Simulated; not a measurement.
```
CELL_PARAMETERS angstrom
4.29143 0.00000 0.00000
-2.14571 3.71649 0.00000
0.00000 0.00000 6.69669
ATOMIC_POSITIONS crystal
Y 0.00000 0.00000 0.00000
Al 0.33333 0.66667 0.64530
Al 0.66667 0.33333 0.35470
Si 0.33333 0.66667 0.26261
Si 0.66667 0.33333 0.73739
```

Space group P-3m1; a generated structure, not necessarily the stable one; changed on purpose from its base cell (volume × 1.06, shape and atoms relaxed); computed pressure about −4 GPa in this cell; computed without spin polarisation.

The calculation used DFT PBE, scalar-relativistic, plane waves, PAW.

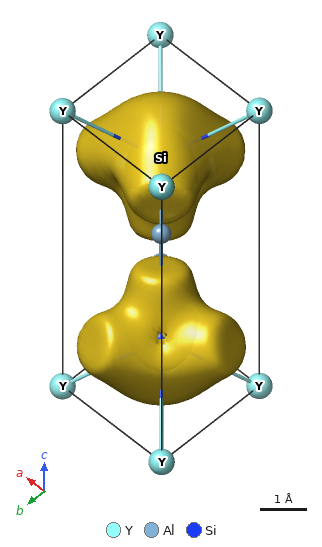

YAl$_{2}$Si$_{2}$. Isosurface of the ELF at 0.65 (yellow), seen at an oblique angle. Core shells and regions of very low density are left out. Sticks mark near contacts.

What do the ELF domains correspond to?

At this value the surface marks out two regions on Si in which the atom's valence shell and bonds are merged, counted in one cell of 5 atoms. Regions shared between cells count once. Along the contacts the grid gives the following. Al–Si (2.55 Å): the ELF peaks at about 0.85 between the atoms. Y–Si (3.04 Å): the ELF peaks at about 0.80 in the valence shell of Si, 1.0 Å from its nucleus, and drops to about 0.15 between the two atoms.

Does the calculation give a band gap?

It has no gap at the Fermi level in this calculation.

Cost: the PBE fixed-volume relaxation behind this (5 atoms in its input) took 24 s of wall time on one thread of Intel Xeon 6975P-C (Granite Rapids), with a peak memory of 0.54 GiB. The command was `dft run input.yaml --threads 1 --pin off --max-ram 2560MiB --backend cpu --events-out ev --progress --plain --runs-dir out`. The host was shared, and the program was a development build.
